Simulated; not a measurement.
# SnO: geometry relaxation (part 3 of 3)

Continued. System: SnO (2 atoms in the cell). Method: DFT, PBE, PAW with the program's default frozen-core files, scalar-relativistic, no spin polarisation; cutoff 420 eV, 12×12×12 k-mesh, Fermi–Dirac smearing of 0.08 eV. The structure was built on a prototype by a generator; it need not be a known phase. It belongs to a series of runs on one base structure; here: cell and atoms relaxed from a first guess.

Geometry of the input (Å; fractional positions):
```
0.0000  2.2785  2.2785
2.2785  0.0000  2.2785
2.2785  2.2785  0.0000
Sn 0.0000  0.0000  0.0000
O  0.2500  0.2500  0.2500
```

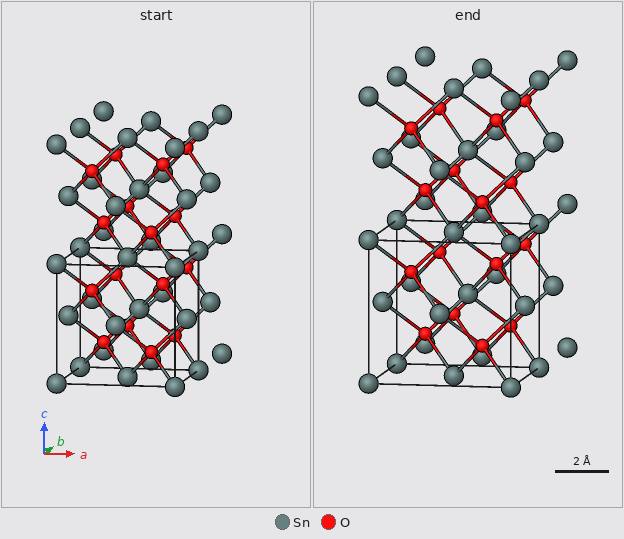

Before (left) and after (right) the relaxation, at one scale (ball-and-stick view of the cell 4 times as large as that of the calculation, set on its symmetry axes, repeated 1 × 2 × 2, seen slightly off an axis). No atom moves by more than 0.005 Å relative to the cell. Cell: a = b = c 4.557 → 5.475 Å (+20.2 %). Volume +73.5 %. Distances before and after: Sn1–O2 1.973 → 2.371 Å. The space group stays F-43m (No. 216). The energy falls by 1633 meV per atom in 8 geometry steps. All forces vanish by symmetry, so only the cell relaxes. Pressure: 97.81 GPa at the start and 0.04 GPa at the end. 1 further SCF at an unchanged geometry re-selected the plane-wave basis for the new cell. The energy change given includes the shifts at the re-selections in mid-walk, which come without any move. A last SCF at the same geometry on a re-selected plane-wave basis shifts the energy by −9.3 meV per atom. (Atoms are counted from 1 in the order of the input.)

```
basis re-selected at this cell: Δ(F+E_penalty+E_count) = -1.850e-2 eV, ΔP = +0.012 GPa vs the last step (what re-selecting the basis moved, of the pressure what is left beyond the Pulay correction that the steps carried, after the strain that the cell walked since its last selection, with what the two solves' SCF thresholds leave and, on support functions, any second-order correction that the steps lacked; it is no measure of the basis error at this ecutwfc). The dense FFT grid was sized anew with the basis: this SCF ran on 27×27×27 points, the steps before it on 25×25×25, so part of this shift can come from that change (see relax.cell in the input reference). This SCF's stress stands 4.21e-2 GPa from its target on what of the cell is left free (relax.cell.stress_tol is 5.00e-2 GPa) and its largest allowed force component is 2.96e-16 eV/Å (relax.f_tol is 5.00e-3 eV/Å): within both
SCF converged after 8 iterations
Free energy (F): -6590.787990 eV
Harris-Foulkes:  -6590.787990 eV  (|F-HF|=0.00e0)
Internal energy: -6590.779282 eV  (E = F + TS)
E sigma→0 (E₀):  -6590.783636 eV
Entropy (-TS):   -0.008709 eV (-4.354 meV/atom)
Fermi energy:    8.122934 eV
--- Per-component energies (eV) ---
  E_band       = -125.384985
  E_kinetic    = 358.162281
  E_local      = -1358.586039  (includes V_loc(G=0)·N_el)
  E_nonlocal   = 15.117505
  E_hartree    = 717.432572
  E_xc         = -456.574085
  E_vxc        = -189.989174  (∫ρ·V_xc dr)
  E_paw        = -4290.431356  (= ΣΔE_a)
  E_vpaw       = -384.957046  (= ΣTr[D̂ρ^β])
  E_aug_tail   = 0.002329  (compensation charges beyond the density's cutoff)
  E_ewald      = -1575.902486
  E_smearing   = -0.008709  (= −TS)
  E_closure    = -0.000000  (closes the sum)
  Σ components = -6590.787990   (vs F -6590.787990, Δ=0.00e0)
--- Forces (eV/Å), atoms counted from 1 ---
  atom   1  Sn    -0.00000000    -0.00000000     0.00000000
  atom   2  O      0.00000000     0.00000000    -0.00000000
  max |Σ_I F_I| component: 9.25e-17 eV/Å
--- Stress (GPa, compression-positive) ---
        0.042075      -0.000000       0.000000
       -0.000000       0.042075      -0.000000
       -0.000000       0.000000       0.042075
  P = ⅓ Tr σ = 0.0421 GPa (0.421 kbar)
--- Band table (eV; the first three rows and the last of 72) ---
  k-point 0: bands = ["-13.5590", "-13.5590", "-13.5590", "-13.5206", "-13.5206", "-10.5455", "1.8892", "4.6594", "4.6594", "4.6594", "12.5485", "12.5485", "12.5485", "16.9925"]
  k-point 1: bands = ["-13.5662", "-13.5571", "-13.5571", "-13.5205", "-13.5205", "-10.5108", "1.7621", "4.6294", "4.6294", "4.7797", "12.1283", "12.5828", "12.5828", "17.4583"]
  k-point 2: bands = ["-13.5855", "-13.5526", "-13.5526", "-13.5196", "-13.5196", "-10.4146", "1.4470", "4.5495", "4.5495", "5.0653", "11.3180", "12.6584", "12.6584", "17.6512"]
  k-point 71: bands = ["-13.6895", "-13.5350", "-13.5336", "-13.5115", "-13.5003", "-9.8193", "0.6598", "3.1517", "3.1842", "8.1446", "9.5325", "10.7023", "12.5758", "15.9381"]
--- Relaxed structure (9 steps of the walk, 9 accepted, 2 SCFs on fresh bases) ---
  F+E_penalty+E_count = -6590.78799036 eV   max|allowed force component| = 2.961e-16 eV/Å   (the final SCF, on the basis selected at the relaxed cell)
  cell:  # Å, volume = 41.0334 Å³
    - [-4.9070045324258825e-33, 2.7375941725159056, 2.7375941725159056]
    - [2.7375941725159056, 3.0813454976570757e-33, 2.7375941725159056]
    - [2.7375941725159056, 2.7375941725159056, -7.224044367632377e-33]
  atoms:
    - { symbol: Sn, position: [-2.0890315032654855e-33, -1.0966130758184379e-33, 8.227848347330781e-35] }
    - { symbol: O, position: [0.25000000000000006, 0.25000000000000006, 0.25000000000000006] }
```

File rho_z.tsv
```
# z_ang	rho[e/angstrom^3]
# format = dft-planar-average/11
# lattice	-0.000000000	2.737594173	2.737594173
# lattice	2.737594173	0.000000000	2.737594173
# lattice	2.737594173	2.737594173	-0.000000000
# sites	2
# site	50	-0.000000000	-0.000000000	-0.000000000
# site	8	1.368797086	1.368797086	1.368797086
0.000000	1.069197e0
0.143390	1.055404e0
0.286781	9.759129e-1
0.430171	8.812240e-1
0.573562	8.085731e-1
0.716952	7.619481e-1
0.860343	7.226297e-1
1.003733	6.692544e-1
1.147124	5.896374e-1
1.290514	4.847967e-1
1.433905	3.693922e-1
1.577295	2.653449e-1
1.720686	1.875975e-1
1.864076	1.363555e-1
2.007467	1.045624e-1
2.150857	8.671034e-2
2.294248	7.950002e-2
2.437638	8.108181e-2
2.581029	9.172965e-2
2.724419	1.139620e-1
2.867809	1.532323e-1
3.011200	2.184202e-1
3.154590	3.197872e-1
3.297981	4.638098e-1
3.441371	6.444136e-1
3.584762	8.348352e-1
3.728152	9.907078e-1
```

File v_z.tsv
```
# z_ang	v_es[eV]	v_tot[eV]
# format = dft-planar-average/11
# xc	pbe
# density_cutoff_ev	1680
# datasets	Sn=:simpson_from_first_knot:soft	O=:simpson_from_first_knot:soft
# lattice	-0.000000000	2.737594173	2.737594173
# lattice	2.737594173	0.000000000	2.737594173
# lattice	2.737594173	2.737594173	-0.000000000
# sites	2
# site	50	-0.000000000	-0.000000000	-0.000000000
# site	8	1.368797086	1.368797086	1.368797086
0.000000	6.690477e0	-5.903927e0
0.143390	6.189972e0	-6.636092e0
0.286781	4.883937e0	-7.970787e0
0.430171	3.313884e0	-9.375980e0
0.573562	1.990944e0	-1.036117e1
0.716952	1.219390e0	-1.069110e1
0.860343	1.230351e0	-1.018116e1
1.003733	2.059206e0	-8.832034e0
1.147124	3.486604e0	-6.869220e0
1.290514	5.151725e0	-4.611360e0
1.433905	6.743053e0	-2.370598e0
1.577295	8.196706e0	-2.235114e-1
1.720686	9.466415e0	1.741156e0
1.864076	1.019843e1	3.084393e0
2.007467	1.032172e1	3.680557e0
2.150857	1.018805e1	3.781751e0
2.294248	9.849948e0	3.452052e0
2.437638	9.309058e0	2.878313e0
2.581029	8.508260e0	1.956507e0
2.724419	7.434497e0	5.163451e-1
2.867809	6.275681e0	-1.191977e0
3.011200	5.346529e0	-2.805220e0
3.154590	4.880155e0	-4.090938e0
3.297981	4.944851e0	-4.906884e0
3.441371	5.412021e0	-5.317858e0
3.584762	6.044013e0	-5.478837e0
3.728152	6.537082e0	-5.615682e0
```

Trajectory as extended XYZ (Å, eV, eV/Å), 11 frames, from step=1 to step=11
```
2
Lattice="0.0000 2.2785 2.2785 2.2785 0.0000 2.2785 2.2785 2.2785 0.0000" Properties=species:S:1:pos:R:3:forces:R:3 step=1 energy=-6587.50440 pressure_GPa=97.81
Sn    0.0000    0.0000    0.0000    0.0000   0.0000   0.0000
O     1.1392    1.1392    1.1392    0.0000   0.0000   0.0000
2
Lattice="0.0000 2.3895 2.3895 2.3895 0.0000 2.3895 2.3895 2.3895 0.0000" Properties=species:S:1:pos:R:3:forces:R:3 step=2 energy=-6589.13071 pressure_GPa=51.82
Sn    0.0000    0.0000    0.0000    0.0000   0.0000   0.0000
O     1.1948    1.1948    1.1948    0.0000   0.0000   0.0000
2
Lattice="0.0000 2.5003 2.5003 2.5003 0.0000 2.5003 2.5003 2.5003 0.0000" Properties=species:S:1:pos:R:3:forces:R:3 step=3 energy=-6590.02102 pressure_GPa=23.56
Sn    0.0000    0.0000    0.0000    0.0000   0.0000   0.0000
O     1.2502    1.2502    1.2502    0.0000   0.0000   0.0000
2
Lattice="0.0000 2.6101 2.6101 2.6101 0.0000 2.6101 2.6101 2.6101 0.0000" Properties=species:S:1:pos:R:3:forces:R:3 step=4 energy=-6590.35685 pressure_GPa=3.65
Sn    0.0000    0.0000    0.0000    0.0000   0.0000   0.0000
O     1.3051    1.3051    1.3051    0.0000   0.0000   0.0000
2
Lattice="0.0000 2.6325 2.6325 2.6325 0.0000 2.6325 2.6325 2.6325 0.0000" Properties=species:S:1:pos:R:3:forces:R:3 step=5 energy=-6590.36504 pressure_GPa=0.15
Sn    0.0000    0.0000    0.0000    0.0000   0.0000   0.0000
O     1.3162    1.3162    1.3162    0.0000   0.0000   0.0000
2
Lattice="0.0000 2.6334 2.6334 2.6334 0.0000 2.6334 2.6334 2.6334 0.0000" Properties=species:S:1:pos:R:3:forces:R:3 step=6 energy=-6590.36495 pressure_GPa=0.00
Sn    0.0000    0.0000    0.0000    0.0000   0.0000   0.0000
O     1.3167    1.3167    1.3167    0.0000   0.0000   0.0000
2
Lattice="0.0000 2.6334 2.6334 2.6334 0.0000 2.6334 2.6334 2.6334 0.0000" Properties=species:S:1:pos:R:3:forces:R:3 step=7 energy=-6590.67518 pressure_GPa=8.73
Sn    0.0000    0.0000    0.0000    0.0000   0.0000   0.0000
O     1.3167    1.3167    1.3167    0.0000   0.0000   0.0000
2
Lattice="0.0000 2.6916 2.6916 2.6916 0.0000 2.6916 2.6916 2.6916 0.0000" Properties=species:S:1:pos:R:3:forces:R:3 step=8 energy=-6590.75861 pressure_GPa=3.39
Sn    0.0000    0.0000    0.0000    0.0000   0.0000   0.0000
O     1.3458    1.3458    1.3458    0.0000   0.0000   0.0000
2
Lattice="0.0000 2.7314 2.7314 2.7314 0.0000 2.7314 2.7314 2.7314 0.0000" Properties=species:S:1:pos:R:3:forces:R:3 step=9 energy=-6590.77065 pressure_GPa=0.44
Sn    0.0000    0.0000    0.0000    0.0000   0.0000   0.0000
O     1.3657    1.3657    1.3657    0.0000   0.0000   0.0000
2
Lattice="0.0000 2.7376 2.7376 2.7376 0.0000 2.7376 2.7376 2.7376 0.0000" Properties=species:S:1:pos:R:3:forces:R:3 step=10 energy=-6590.76949 pressure_GPa=0.03
Sn    0.0000    0.0000    0.0000    0.0000   0.0000   0.0000
O     1.3688    1.3688    1.3688    0.0000   0.0000   0.0000
2
Lattice="0.0000 2.7376 2.7376 2.7376 0.0000 2.7376 2.7376 2.7376 0.0000" Properties=species:S:1:pos:R:3:forces:R:3 step=11 energy=-6590.78799 pressure_GPa=0.04
Sn    0.0000    0.0000    0.0000    0.0000   0.0000   0.0000
O     1.3688    1.3688    1.3688    0.0000   0.0000   0.0000
```

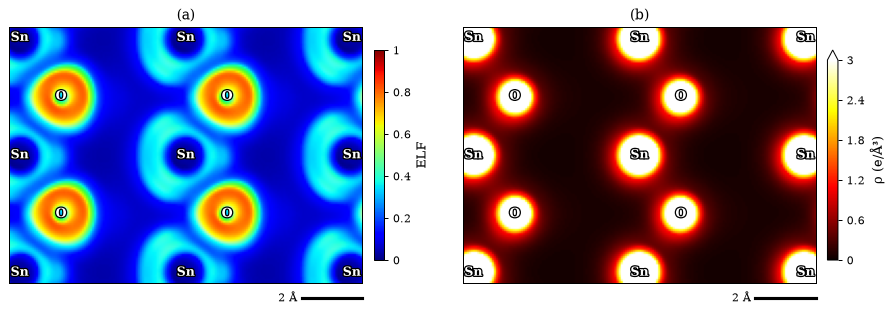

(a) ELF; (b) valence charge density (pseudo) on the (011) plane of the conventional cell. Atoms in the plane: Sn and O. Sn–O (2.37 Å): ρ at the midpoint is about 0.37 e/Å³; the ELF is about 0.20 at the midpoint (no shared pair; the contact is polar). Away from the nuclei the density in this plane falls to 0.01 e/Å³ at its lowest. The fields are those of the smooth PAW valence density.

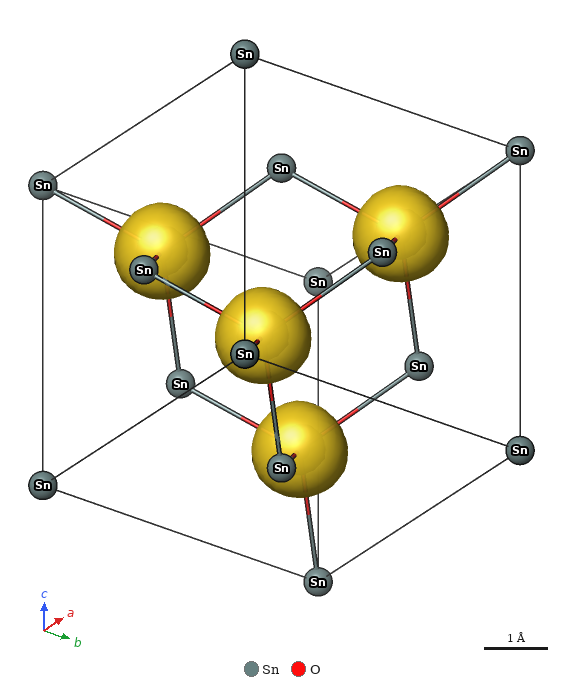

Isosurface of the ELF at 0.75 (yellow), seen at an oblique angle. Only the valence region is drawn (cores and ρ < 0.01 e/Å³ removed). Sticks mark near contacts. The outline is the cell set on symmetry axes. Profiles from the grid: Sn–O (2.37 Å): the ELF is about 0.20 at the midpoint (no shared pair; the contact is polar).

Run time: the run behind this (2 atoms in its input) took 18 s of wall time on one thread of AMD EPYC 9B14 (Zen 4), with a peak memory of 0.43 GiB. Launch command: `dft run input.yaml --threads 1 --pin off --max-ram 2048MiB --backend cpu --events-out ev --progress --plain --runs-dir out`. The host was shared, so the time is rough. The program was a development build.
